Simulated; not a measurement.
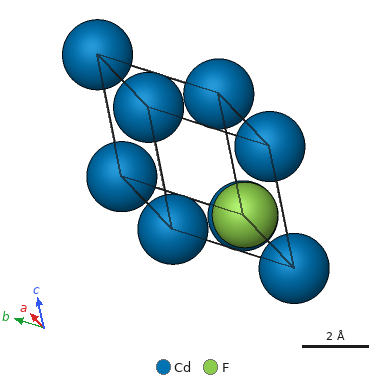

Drawn in the space-filling manner and seen from a general direction. Thin lines show the simulation cell, with boundary atoms drawn in all their periodic places.

The calculation's input:
```yaml
crystal:
  lattice:
    - [0.0, 2.694177681, 2.8291559829]
    - [2.694177681, 0.0, 2.8291559829]
    - [2.694177681, 2.694177681, 0.0]
  atoms:
    - { symbol: Cd, position: [0.0, 0.0, 0.0] }
    - { symbol: F, position: [0.25, 0.25, 0.25] }
    - { symbol: F, position: [0.75, 0.75, 0.75] }
kpoints:
  mp_grid: { grid: [6, 6, 6] }
  band_path:
    path:
      - [0.0, 0.0, 0.0]
      - [0.5, 0.0, 0.5]
      - [0.625, 0.25, 0.625]
      - [0.375, 0.375, 0.75]
      - [0.5, 0.5, 0.5]
      - [0.5, 0.25, 0.75]
      - [0.25, -0.25, -0.5]
    npoints: 1
hamiltonian:
  xc: hse06
scf:
  occupations: { method: fixed }
  n_extra_bands: 4
output:
  forces: true
  stress: true
  eigenvalues: true
```
Run as:
```sh
dft run input.yaml --threads 4 --pin off --max-ram 3686MiB --backend cpu --events-out ev --progress --plain --runs-dir out
```

The numbers come from an electronic-structure code, DFT, HSE06, plane waves, PAW, using wavefunction cutoff 420 eV, a 6×6×6 k-point grid, no spin polarisation.

Question: Metal or not?

Answer: An insulator at this level, with a gap of 4.93 eV, indirect; the smallest direct gap is 5.52 eV.

Question: What is the computed pressure?

Answer: The computed pressure is -3.2 GPa (stretched: it would shrink). The stress isn't hydrostatic: its largest component is 6.9 GPa in size.

Its origin is a structure type filled with these elements by a generator (whether the compound takes this form wasn't checked). The cell was then strained or its atoms displaced on purpose. A calculation with the program used it as input.

Cost: the HSE06 single point behind this (3 atoms in its input) took 58 s on 4 threads of Arm Neoverse N1, with a peak memory of 1.3 GiB. The host was shared, and the program was a development build.
